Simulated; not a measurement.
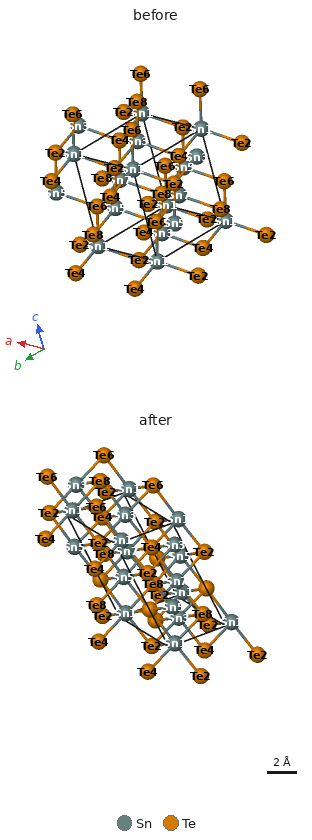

The structure of a crystal of SnTe (built on the BP-216 type type) before (top) and after (bottom) a relaxation, at one scale.

Style: ball-and-stick. Shown: the cell of the calculation, reduced to other axes, from a free direction. Lengths and directions refer to the drawn axes.

Case: shaken.

Theory: DFT, PBEsol, plane waves, PAW.

Input file:
```yaml
crystal:
  lattice:
    - [0.0051897916, 7.1072768792, 7.2737351508]
    - [7.0703208072, 0.0989254135, 7.1799995289]
    - [3.5447484586, 3.5163586837, 0.0398746518]
  atoms:
    - { symbol: Sn, position: [-0.0009350313, 0.0022343731, -0.0016593838] }
    - { symbol: Te, position: [0.1223673608, 0.1229847988, 0.2526393775] }
    - { symbol: Sn, position: [-0.0038875093, 0.5032077748, 0.0013449334] }
    - { symbol: Te, position: [0.1254593631, 0.6218133385, 0.2562990085] }
    - { symbol: Sn, position: [0.4992998145, -0.0029055195, 0.004162424] }
    - { symbol: Te, position: [0.6239448778, 0.1224492845, 0.2466256027] }
    - { symbol: Sn, position: [0.4997091958, 0.5005883271, -0.0024606319] }
    - { symbol: Te, position: [0.6212295566, 0.6221903012, 0.2646705705] }
kpoints:
  mp_grid: { grid: [4, 4, 4] }
hamiltonian:
  xc: pbesol
scf:
  occupations: { method: fermi_dirac, width: 0.05 }
relax:
  f_tol: 0.01
  cell: {}
  max_steps: 120
```

Launched with:
```bash
dft run input.yaml --threads 2 --pin off --max-ram 2211MiB --backend cpu --events-out ev --progress --plain --runs-dir out
```

Describe what moved and what it gained.

Answer. The run was cut off at its time limit before the relaxation converged, so the last structure is only a point on the way. The largest move relative to the cell is that of Te8, 0.54 Å along [2 1 −1]. By element the largest moves are Te 0.54 Å, Sn 0.53 Å. The volume changes by −30.7 %, with a 4.993 → 4.432 Å (−11.2 %), b 8.665 → 7.703 Å (−11.1 %), c 8.818 → 9.885 Å (+12.1 %), α 69.4° → 58.9°, β 89.5° → 63.9°, γ 89.0° → 90.3°. Among the contacts that change: Te4–Sn5 5.853 → 3.144 Å, Sn1–Te8 5.843 → 3.145 Å, Sn3–Te6 5.791 → 3.144 Å, Sn3–Te8 5.899 → 3.265 Å. New near contacts form: Sn1–Te6 (5.84 → 3.26 Å), Sn1–Te8 (5.84 → 3.14 Å), Sn3–Te6 (5.79 → 3.14 Å), Sn3–Te8 (5.90 → 3.26 Å). Among the angles between lasting bonds that change: Te4–Sn7–Te8 109.5° → 175.9°, Sn3–Te8–Sn7 109.5° → 175.9°, Te2–Sn5–Te6 110.7° → 175.9°. The space group stays P1 (No. 1). The energy falls by 348 meV per atom in 18 geometry steps. The largest force component goes from 0.16 to 0.0084 eV/Å. The pressure goes from −0.26 to 0.01 GPa.

Timing: the PBEsol relaxation behind this (8 atoms in its input) was stopped at its time limit after 25 min of wall time on 2 threads of Intel Xeon at 2.5 GHz (Skylake/Cascade Lake), with a peak memory of 1.3 GiB. The host was shared, so the time is rough. The program was a development build.
